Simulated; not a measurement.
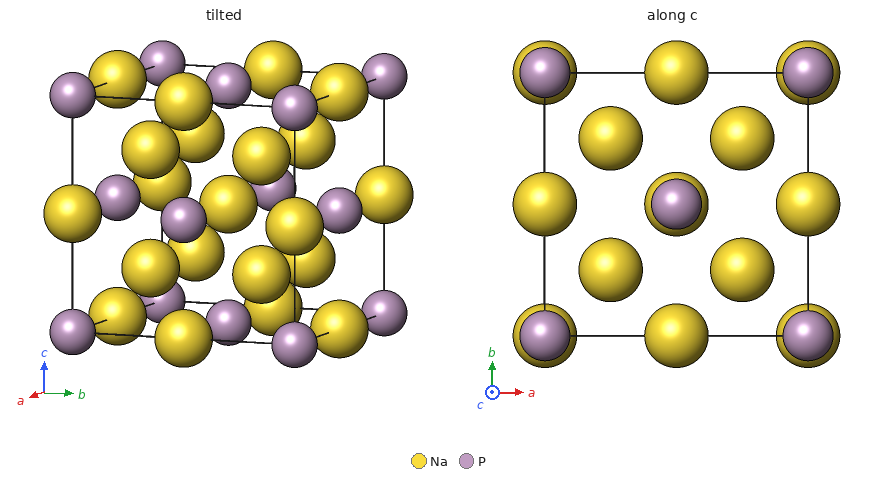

The crystal in a spheres-only representation, seen slightly off an axis and along the c axis. The lines enclose the conventional unit cell; boundary atoms appear with their images.

Na3P, D0₃ (BiF₃ or Fe₃Al type), space group Fm-3m (No. 225), a = 6.916 Å, b = 6.916 Å, c = 6.916 Å, α = 90.00°, β = 90.00°, γ = 90.00°. The structure was taken from a structure type filled with these elements by a generator (whether the compound takes this form wasn't checked). Earlier steps of the study may have refined or changed the cell and positions. It went into a calculation with the program.

This one geometry was computed with an electronic-structure code (DFT, plane waves, PAW) at six levels of theory: r2SCANh, Hartree-Fock, dielectric-dependent PBE0 (fraction 1/eps_inf of PBE), LDA, r2SCAN and PBE. It was relaxed beforehand with r2SCAN.

Question: Which level gives the highest pressure at this volume, and what does that say about its equilibrium volume?

Answer: Highest: Hartree-Fock (1.7 GPa), which points to the largest equilibrium volume. Lowest, with the smallest volume: LDA (-1.5 GPa). Levels within 0.5 GPa of each other can't be told apart.

Question: How does the band gap change with the level of theory?

Answer: LDA: a gap of 0.52 eV, direct; PBE: a gap of 0.69 eV, direct; dielectric-dependent PBE0 (fraction 1/eps_inf of PBE): a gap of 1.30 eV, direct; r2SCAN: a gap of 1.31 eV, direct; r2SCANh: a gap of 1.72 eV, direct; Hartree-Fock: a gap of 6.83 eV, direct.

Question: Collect the results in a table.

Answer:
| level | cutoff (eV) | k-mesh of the run's cell | gap (eV) | pressure (GPa) |
| --- | --- | --- | --- | --- |
| r2SCANh | 500 | 4×4×4 | 1.72 | -0.1 |
| Hartree-Fock | 420 | 4×4×4 | 6.83 | 1.7 |
| dielectric-dependent PBE0 (fraction 1/eps_inf of PBE) | 420 | 4×4×4 | 1.30 | 0.5 |
| LDA | 420 | 6×6×6 | 0.52 | -1.5 |
| r2SCAN | 500 | 6×6×6 | 1.31 | 0.0 |
| PBE | 420 | 6×6×6 | 0.69 | 0.9 |

Gaps are taken on the k-mesh, the band path or extra points of each run.

Timing: 6 timed runs behind this (inputs of 4 atoms) took 2.2 to 76 s of wall time each (median 33 s), on 2 threads of Arm Neoverse N1. Of these: LDA single point, 2.2 s; PBE band structure, 4.2 s; r2SCAN single point, 5.3 s; r2SCANh single point, 70 s. Launch command: `dft run input.yaml --threads 2 --pin off --max-ram 2211MiB --backend cpu --events-out ev --progress --plain --runs-dir out`. The times give a sense of scale, and aren't a controlled comparison. The hosts were shared with other jobs. The program was a development build.
